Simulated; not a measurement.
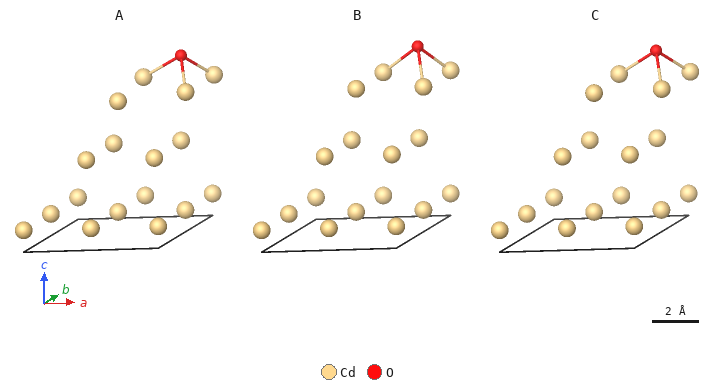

3 geometries from one constrained relaxation of a slab of composition Cd₁₂O, in shuffled order. A ball-and-stick model of the cell of the calculation, outlined in the plane, without the vacuum, seen slightly off an axis.

It is O on Cd(0001), set down by a guess. The run prepares the start of a later molecular dynamics calculation, from a guessed geometry. 4 atoms are held fixed.

Theory: DFT PBE-D3(BJ), scalar-relativistic, plane waves, PAW. Set-up: plane-wave cutoff 420 eV; k-point mesh 2 × 2 × 1; occupations fermi dirac; smearing width 0.15 eV; no spin polarisation; atoms relaxed in a fixed cell; force threshold 0.08 eV/Å; at most 25 steps.

**Order the frames from highest to lowest energy.**

B, C, A. They are steps 0, 1, 4, at +0.397 eV per cell of the calculation, +0.171 eV per cell of the calculation relative to the last. A Cd atom moves most: 0.57 Å along the normal (−c). Largest moves by element: Cd 0.57 Å, O 0.41 Å. The lattice vectors keep their values. Some distances before and after: Cd–Cd 2.980 → 2.832 Å, Cd–O 2.230 → 2.158 Å, Cd–O 2.148 → 2.159 Å. Among the angles between lasting bonds that change: Cd–O–Cd 84.0° → 93.0°, Cd–O–Cd 85.8° → 92.9°. After 3 accepted moves (4 points after the start) the energy has fallen by 0.397 eV per cell of the calculation. Largest force component: 0.71 eV/Å at the start, 0.02 eV/Å at the end. 1 step only repeated the SCF at the same geometry. Cost: 21 s on 2 threads of Intel(R) Xeon(R) Platinum 8488C (Sapphire Rapids), with other jobs on the host, peak memory 1.1 GiB.

Limits of the set-up: the k-point mesh may be coarse for a cell with partly filled bands; the periodic images lie only 6.0 Å apart, so the values are limited by the cell's size.
